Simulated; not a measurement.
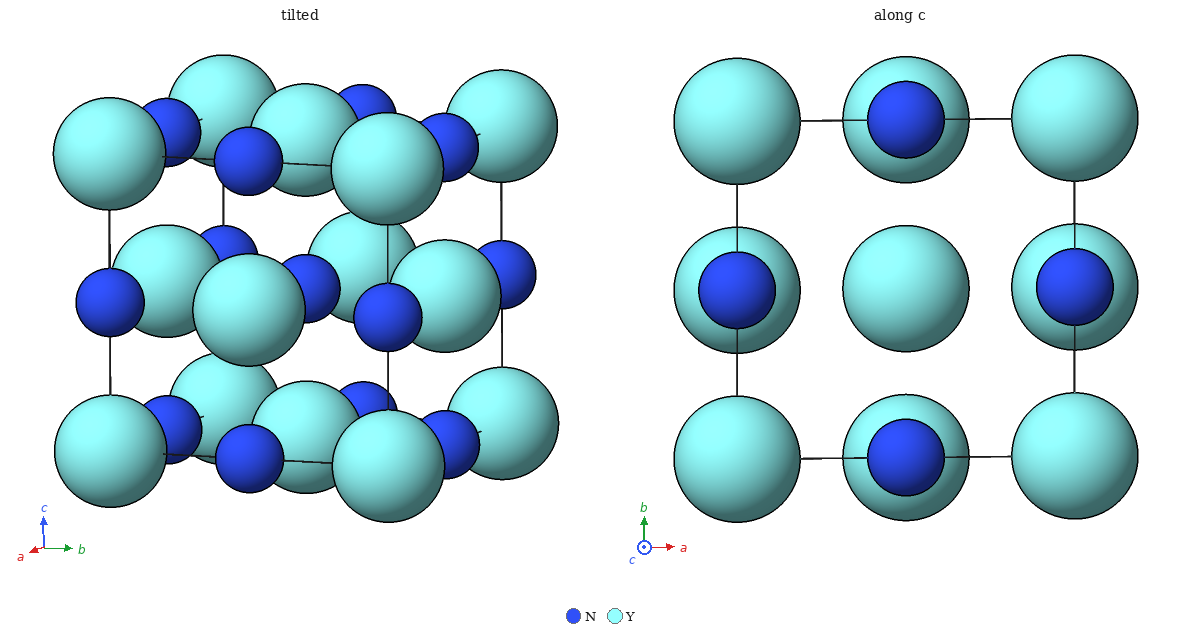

An orthographic spheres-only view of the structure, slightly off an axis and along the c axis. The drawn cell (a repeat of the simulation cell) is drawn as a box.

YN, a = 4.871 Å, b = 4.871 Å, c = 4.871 Å, α = 89.43°, β = 89.43°, γ = 89.43°. Strictly the space group is R-3m (No. 166, within 0.01 Å). It is a distorted form of a face-centred cubic structure, space group Fm-3m (No. 225) within 0.25 Å: rock salt (NaCl type). It derives from a structure type filled with these elements by a generator (whether the compound takes this form wasn't checked). The cell was then strained or its atoms displaced on purpose. A calculation with the program used it as input.

This one geometry was computed with an electronic-structure code (DFT, plane waves, PAW) at four levels of theory: r2SCAN with spin-orbit coupling, r2SCAN, PBE and HSE06. It was relaxed with r2SCAN and then strained.

Which level gives the highest pressure at this volume, and what does that say about its equilibrium volume?

Answer. Highest: PBE (3.6 GPa), which points to the largest equilibrium volume. Lowest, with the smallest volume: HSE06 (1.2 GPa). Levels within 0.5 GPa of each other can't be told apart.

How does the band gap change with the level of theory?

Answer. PBE: a gap of 0.15 eV, indirect; r2SCAN with spin-orbit coupling: a gap of 0.51 eV, indirect; r2SCAN: a gap of 0.53 eV, indirect; HSE06: a gap of 1.04 eV, indirect.

Collect the results in a table.

Answer.
| level | cutoff (eV) | k-mesh of the run's cell | gap (eV) | pressure (GPa) |
| --- | --- | --- | --- | --- |
| r2SCAN with spin-orbit coupling | 500 | 10×10×10 | 0.51 | 2.6 |
| r2SCAN | 500 | 10×10×10 | 0.53 | 2.6 |
| PBE | 420 | 10×10×10 | 0.15 | 3.6 |
| HSE06 | 420 | 6×6×6 | 1.04 | 1.2 |

Gaps are taken on the k-mesh, the band path or extra points of each run.

Time and hardware: 4 timed runs behind this (inputs of 2 atoms) took 1.2 to 22 s of wall time each, on 2 threads of AMD EPYC 7R13 (Zen 3), plus one NVIDIA H100 GPU for 2 of the runs. For example: PBE single point, 1.2 s on 2 threads; r2SCAN single point, 3 s on 2 threads; HSE06 single point, 22 s on one NVIDIA H100 GPU, with 2 threads. This isn't a like-for-like benchmark. The hosts were shared with other jobs. The program was a development build.
